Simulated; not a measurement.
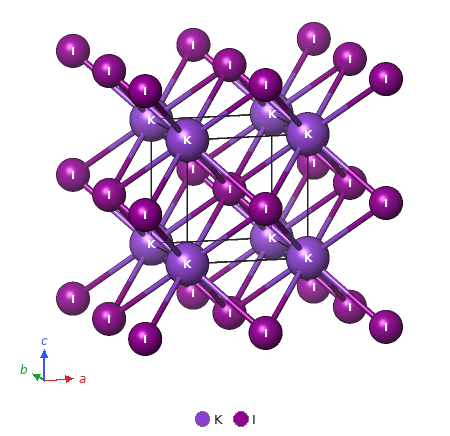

The crystal in a ball-and-stick representation, seen slightly off an axis. The conventional unit cell is outlined; an atom on or near a face, edge or corner is repeated at each equivalent position. Outside the box, the atoms bonded to those within are drawn.

KI, caesium chloride (CsCl, B2) type, space group Pm-3m (No. 221), a = 4.291 Å, b = 4.291 Å, c = 4.291 Å, α = 90.00°, β = 90.00°, γ = 90.00°. Starting structure: a structure type filled with these elements by a generator (whether the compound takes this form wasn't checked). Earlier steps of the study may have refined or changed the cell and positions. The program was used for an electronic-structure calculation on it.

This one geometry was computed with an electronic-structure code (DFT, plane waves, PAW) at six levels of theory: HSE06, PBE with spin-orbit coupling, PBE, Hartree-Fock, dielectric-dependent PBE0 (fraction 1/eps_inf of PBE) and r2SCAN. It was relaxed beforehand with r2SCAN.

### Which level gives the highest pressure at this volume, and what does that say about its equilibrium volume?

Highest: Hartree-Fock (2.4 GPa), which points to the largest equilibrium volume. Lowest, with the smallest volume: HSE06 (0.3 GPa), PBE with spin-orbit coupling (0.5 GPa), PBE (0.5 GPa), dielectric-dependent PBE0 (fraction 1/eps_inf of PBE) (0.2 GPa) and r2SCAN (0.0 GPa). Levels within 0.5 GPa of each other can't be told apart.

### How does the band gap change with the level of theory?

PBE with spin-orbit coupling: a gap of 3.27 eV, indirect; PBE: a gap of 3.33 eV, indirect; r2SCAN: a gap of 4.04 eV, indirect; HSE06: a gap of 4.31 eV, indirect; dielectric-dependent PBE0 (fraction 1/eps_inf of PBE): a gap of 5.37 eV, indirect; Hartree-Fock: a gap of 10.32 eV, indirect.

### Collect the results in a table.

| level | cutoff (eV) | k-mesh of the run's cell | gap (eV) | pressure (GPa) |
| --- | --- | --- | --- | --- |
| HSE06 | 420 | 4×4×4 | 4.31 | 0.3 |
| PBE with spin-orbit coupling | 420 | 6×6×6 | 3.27 | 0.5 |
| PBE | 420 | 6×6×6 | 3.33 | 0.5 |
| Hartree-Fock | 420 | 4×4×4 | 10.32 | 2.4 |
| dielectric-dependent PBE0 (fraction 1/eps_inf of PBE) | 420 | 4×4×4 | 5.37 | 0.2 |
| r2SCAN | 500 | 6×6×6 | 4.04 | 0.0 |

Gaps are taken on the k-mesh, the band path or extra points of each run.

Time and hardware: 6 timed runs behind this (inputs of 2 atoms) took 7.3 s to 3.1 min of wall time each (median 95 s), on 2 threads (processor not recorded). Of these: PBE band structure, 7.3 s; r2SCAN single point, 12 s; HSE06 single point, 3.1 min. Launch command: `dft run input.yaml --threads 2 --pin off --max-ram 2211MiB --backend cpu --events-out ev --progress --plain --runs-dir out`. This isn't a like-for-like benchmark. The program was a development build.
